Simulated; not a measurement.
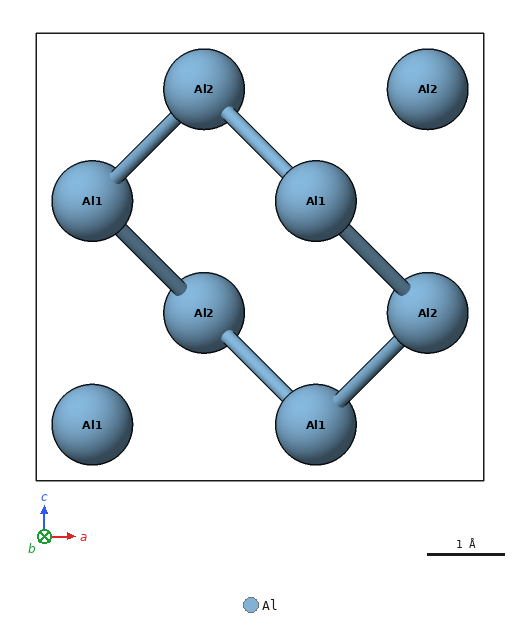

Fig. 1: The structure (ball-and-stick view of the cell 4 times as large as that of the calculation, set on its symmetry axes, along the b axis; atoms are numbered from 1 in the order of the input). Near neighbours in the crystal (not all of them lie inside the picture): Al has 4 Al at 2.52 Å.

## What a change does: single-point calculation on Al

System: Al (Fd-3m, 2 atoms in the cell).
Method of the first run: DFT, revPBE, plane waves (420 eV) with PAW, scalar-relativistic, no spin polarisation.

Text and figures count atoms from 1; the logs count them from 0 in places.

## Input file, the first run
```yaml
crystal:
  lattice:
    - [0.0, 2.9156052686, 2.9156052686]
    - [2.9156052686, 0.0, 2.9156052686]
    - [2.9156052686, 2.9156052686, 0.0]
  atoms:
    - { symbol: Al, position: [0.125, 0.125, 0.125] }
    - { symbol: Al, position: [0.875, 0.875, 0.875] }
hamiltonian:
  xc: revpbe
  pseudopotentials:
    kind: paw
    paw:
      Al: "pseudopotentials/Al.paw"
basis:
  ecutwfc: 420
  fft_grid_basis: typed
kpoints:
  mp_grid: { grid: [10, 10, 10], shift: [0, 0, 0] }
magnetization:
  spin_polarized: false
scf:
  occupations: { method: fermi_dirac, width: 0.1 }
  lower_state_search: "off"
output:
  stress: true
```

Hardware: 2 threads of an Arm (aarch64) CPU, shared host.

## Output, shortened to warnings, some set-up lines, iterations and results (the first run)
```
Basis set: ecut = 420 eV, 941 PW (Γ)
Symmetry: 48 space group operations
k-points: 47 of 1000
Initial density: superposition of atomic densities (neutral atoms: chi_scale 0, normalization atom), corrected by the library's trained network
[...]
SCF iter   1: F=—  HF=-1077.691942 eV  |F-HF|=—  |Δ(HF+E_count)|=         —  Δρ=1.14e-3  dr2=8.45e-4  ethr=1.77e-3  ⟨swp⟩=5.7  Hψ=2977  notcnv=0
SCF iter   2: F=—  HF=-1077.692230 eV  |F-HF|=—  |Δ(HF+E_count)|=   2.87e-4  Δρ=7.27e-4  dr2=3.76e-4  ethr=1.41e-5  ⟨swp⟩=1.8  Hψ=763  notcnv=0
SCF iter   3: F=—  HF=-1077.692468 eV  |F-HF|=—  |Δ(HF+E_count)|=   2.39e-4  Δρ=7.35e-5  dr2=5.05e-6  ethr=6.26e-6  ⟨swp⟩=2.4  Hψ=466  notcnv=0
SCF iter   4: F=—  HF=-1077.692474 eV  |F-HF|=—  |Δ(HF+E_count)|=   5.39e-6  Δρ=2.08e-5  dr2=2.75e-7  ethr=8.42e-8  ⟨swp⟩=2.1  Hψ=468  notcnv=0
SCF iter   5: F=-1077.692474 eV  HF=-1077.692474 eV  |F-HF|=8.92e-9  |Δ(HF+E_count)|=   5.11e-8  Δρ=7.01e-6  dr2=2.07e-8  ethr=4.58e-9  ⟨swp⟩=1.1  Hψ=334  notcnv=0
SCF iter   6: F=-1077.692474 eV  HF=-1077.692474 eV  |F-HF|=7.28e-12  |Δ(HF+E_count)|=   1.26e-8  Δρ=6.37e-7  dr2=2.11e-10  ethr=3.46e-10  ⟨swp⟩=2.0  Hψ=1049  notcnv=0
SCF 1 converged in 6 iterations: F = -1077.692474 eV  dr2 = 2.11e-10
SCF converged after 6 iterations
Free energy (F): -1077.692474 eV
Harris-Foulkes:  -1077.692474 eV  (|F-HF|=7.28e-12)
Internal energy: -1077.649485 eV  (E = F + TS)
E sigma→0 (E₀):  -1077.670979 eV
Entropy (-TS):   -0.042989 eV (-21.494 meV/atom)
Fermi energy:    3.528424 eV
--- Per-component energies (eV) ---
  E_band       = 1.539294
  E_kinetic    = 41.671970
  E_local      = -10.747540  (includes V_loc(G=0)·N_el)
  E_nonlocal   = 22.433007
  E_hartree    = 4.824226
  E_xc         = -76.954426
  E_vxc        = -54.058197  (∫ρ·V_xc dr)
  E_paw        = -939.128113  (= ΣΔE_a)
  E_vpaw       = -7.408441  (= ΣTr[D̂ρ^β])
  E_aug_tail   = -0.000003  (compensation charges beyond the density's cutoff)
  E_ewald      = -119.719882
  E_core_change = -0.028722  (= ΣΔE_core)
  E_smearing   = -0.042989  (= −TS)
  E_closure    = 0.000000  (closes the sum)
  Σ components = -1077.692474   (vs F -1077.692474, Δ=0.00e0)
--- Stress (GPa, compression-positive) ---
        5.951503      -0.000000      -0.000000
       -0.000000       5.951503       0.000000
       -0.000000       0.000000       5.951503
  P = ⅓ Tr σ = 5.9515 GPa (59.515 kbar)
```

The input of the second run differs as follows (lines with − go, lines with + come):
```diff
-    - [0.0, 2.9156052686, 2.9156052686]
-    - [2.9156052686, 0.0, 2.9156052686]
-    - [2.9156052686, 2.9156052686, 0.0]
+    - [0.0, 3.082565277, 3.082565277]
+    - [3.082565277, 0.0, 3.082565277]
+    - [3.082565277, 3.082565277, 0.0]
```

What does this change do to the results?

With the same functional and potentials, the second run lies 51.7 meV per atom lower. The pressure goes from 5.95 to −1.27 GPa. The volume per atom goes from 24.78 to 29.29 Å³. The number of SCF iterations is the same. The plane waves at Γ go from 941 to 1139.

## Output, shortened to warnings, some set-up lines, iterations and results (the second run)
```
Basis set: ecut = 420 eV, 1139 PW (Γ)
Symmetry: 48 space group operations
k-points: 47 of 1000
Initial density: superposition of atomic densities (neutral atoms: chi_scale 0, normalization atom), corrected by the library's trained network
[...]
SCF iter   1: F=—  HF=-1077.794560 eV  |F-HF|=—  |Δ(HF+E_count)|=         —  Δρ=1.25e-3  dr2=9.66e-4  ethr=1.77e-3  ⟨swp⟩=5.7  Hψ=3012  notcnv=0
SCF iter   2: F=—  HF=-1077.795280 eV  |F-HF|=—  |Δ(HF+E_count)|=   7.20e-4  Δρ=8.00e-4  dr2=4.27e-4  ethr=1.61e-5  ⟨swp⟩=2.0  Hψ=790  notcnv=0
SCF iter   3: F=—  HF=-1077.795925 eV  |F-HF|=—  |Δ(HF+E_count)|=   6.45e-4  Δρ=8.06e-5  dr2=8.19e-6  ethr=7.12e-6  ⟨swp⟩=2.1  Hψ=466  notcnv=0
SCF iter   4: F=—  HF=-1077.795938 eV  |F-HF|=—  |Δ(HF+E_count)|=   1.36e-5  Δρ=2.52e-5  dr2=6.57e-7  ethr=1.37e-7  ⟨swp⟩=2.1  Hψ=474  notcnv=0
SCF iter   5: F=-1077.795938 eV  HF=-1077.795938 eV  |F-HF|=9.38e-9  |Δ(HF+E_count)|=   1.79e-7  Δρ=7.39e-6  dr2=3.57e-8  ethr=1.10e-8  ⟨swp⟩=1.1  Hψ=333  notcnv=0
SCF iter   6: F=-1077.795938 eV  HF=-1077.795938 eV  |F-HF|=1.02e-10  |Δ(HF+E_count)|=   1.69e-8  Δρ=9.58e-7  dr2=7.56e-10  ethr=5.95e-10  ⟨swp⟩=2.1  Hψ=1067  notcnv=0
SCF 1 converged in 6 iterations: F = -1077.795938 eV  dr2 = 7.56e-10
SCF converged after 6 iterations
Free energy (F): -1077.795938 eV
Harris-Foulkes:  -1077.795938 eV  (|F-HF|=1.02e-10)
Internal energy: -1077.743138 eV  (E = F + TS)
E sigma→0 (E₀):  -1077.769538 eV
Entropy (-TS):   -0.052800 eV (-26.400 meV/atom)
Fermi energy:    2.452970 eV
--- Per-component energies (eV) ---
  E_band       = -3.610356
  E_kinetic    = 38.675701
  E_local      = -16.373613  (includes V_loc(G=0)·N_el)
  E_nonlocal   = 21.492397
  E_hartree    = 5.829768
  E_xc         = -75.488433
  E_vxc        = -52.110931  (∫ρ·V_xc dr)
  E_paw        = -938.614701  (= ΣΔE_a)
  E_vpaw       = -6.953546  (= ΣTr[D̂ρ^β])
  E_aug_tail   = -0.000003  (compensation charges beyond the density's cutoff)
  E_ewald      = -113.235532
  E_core_change = -0.028722  (= ΣΔE_core)
  E_smearing   = -0.052800  (= −TS)
  E_closure    = 0.000000  (closes the sum)
  Σ components = -1077.795938   (vs F -1077.795938, Δ=0.00e0)
--- Stress (GPa, compression-positive) ---
       -1.269339       0.000000       0.000000
       -0.000000      -1.269339      -0.000000
        0.000000      -0.000000      -1.269339
  P = ⅓ Tr σ = -1.2693 GPa (-12.693 kbar)
```

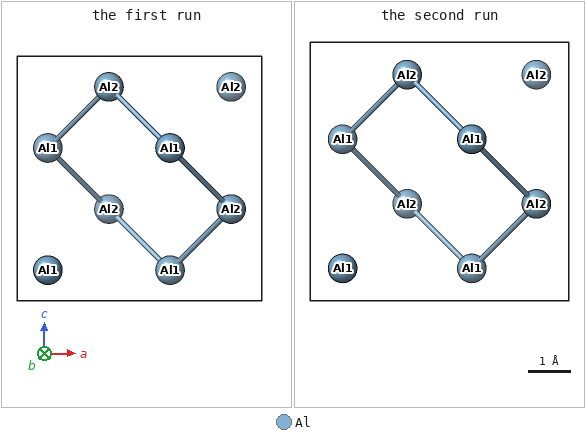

Fig. 2: The two input geometries at one scale (ball-and-stick view of the cell 4 times as large as that of the calculation, set on its symmetry axes, along the b axis). No atom moves by more than 0.005 Å relative to the cell. Cell: a = b = c 5.831 → 6.165 Å (+5.7 %). Volume +18.2 %. Among the contacts that change: Al1–Al2 2.525 → 2.670 Å.

## The two runs side by side

```tsv
quantity	the first run	the second run
outcome	converged	converged
free energy per atom (eV)	−538.8462	−538.8980
energy per atom, smearing taken to zero (eV)	−538.8355	−538.8848
pressure (GPa)	5.95	−1.27
volume per atom (Å³)	24.78	29.29
SCF iterations	6	6
irreducible k-points	47	47
plane waves at Γ	941	1139
wall time (shared host)	1.4 s	1.5 s
```

For the first run: The cell is under a pressure of 6.0 GPa at this level, so it is not at its volume of zero pressure.
